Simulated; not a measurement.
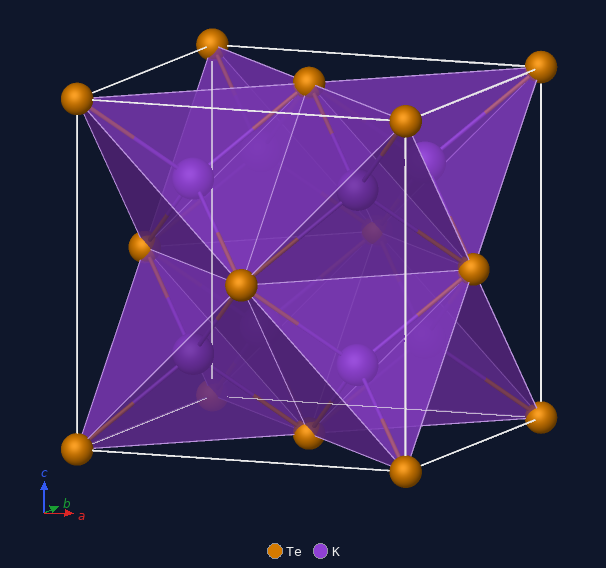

View slightly off an axis, drawn as a polyhedral model. Atoms at the boundary of the conventional unit cell (the box) are drawn once for each face, edge or corner they touch.

K₂Te, antifluorite, space group Fm-3m (No. 225), a = 8.182 Å, b = 8.182 Å, c = 8.182 Å, α = 90.00°, β = 90.00°, γ = 90.00°. Provenance: a structure type filled with these elements by a generator (whether the compound takes this form wasn't checked). Earlier steps of the study, as a rule a relaxation of our own, may have changed the cell and positions, so they can lie some per cent off the listed ones. It was run through an electronic-structure code as a DFT input.

This one geometry was computed with an electronic-structure code (DFT, plane waves, PAW) at six levels of theory: PBE, LDA, HSE06, r2SCAN0, PBE0 and Hartree-Fock. It was relaxed beforehand with r2SCAN.

Which level gives the highest pressure at this volume, and what does that say about its equilibrium volume?

Highest: Hartree-Fock (1.6 GPa), which points to the largest equilibrium volume. Lowest, with the smallest volume: LDA (-1.3 GPa). Levels within 0.5 GPa of each other can't be told apart.

How does the band gap change with the level of theory?

LDA: a gap of 1.94 eV, indirect; PBE: a gap of 2.18 eV, indirect; HSE06: a gap of 2.94 eV, indirect; PBE0: a gap of 3.60 eV, indirect; r2SCAN0: a gap of 3.78 eV, indirect; Hartree-Fock: a gap of 7.99 eV, indirect.

Collect the results in a table.

| level | cutoff (eV) | k-mesh of the run's cell | gap (eV) | pressure (GPa) |
| --- | --- | --- | --- | --- |
| PBE | 420 | 6×6×6 | 2.18 | 0.2 |
| LDA | 420 | 6×6×6 | 1.94 | -1.3 |
| HSE06 | 420 | 4×4×4 | 2.94 | 0.1 |
| r2SCAN0 | 500 | 4×4×4 | 3.78 | -0.1 |
| PBE0 | 420 | 4×4×4 | 3.60 | 0.1 |
| Hartree-Fock | 420 | 4×4×4 | 7.99 | 1.6 |

Gaps are taken on the k-mesh, the band path or extra points of each run.

Run times: 6 timed runs behind this (inputs of 3 atoms) needed 1.8 s to 1.7 min of wall time each (median 61 s), on 2 threads of Arm Neoverse V1. Of these: LDA single point, 1.8 s; PBE band structure, 3 s; HSE06 single point, 61 s; PBE0 single point, 61 s; r2SCAN0 single point, 1.7 min. Launch command: `dft run input.yaml --threads 2 --pin off --max-ram 2211MiB --backend cpu --events-out ev --progress --plain --runs-dir out`. This isn't a like-for-like benchmark. The hosts were shared, and the program was a development build.
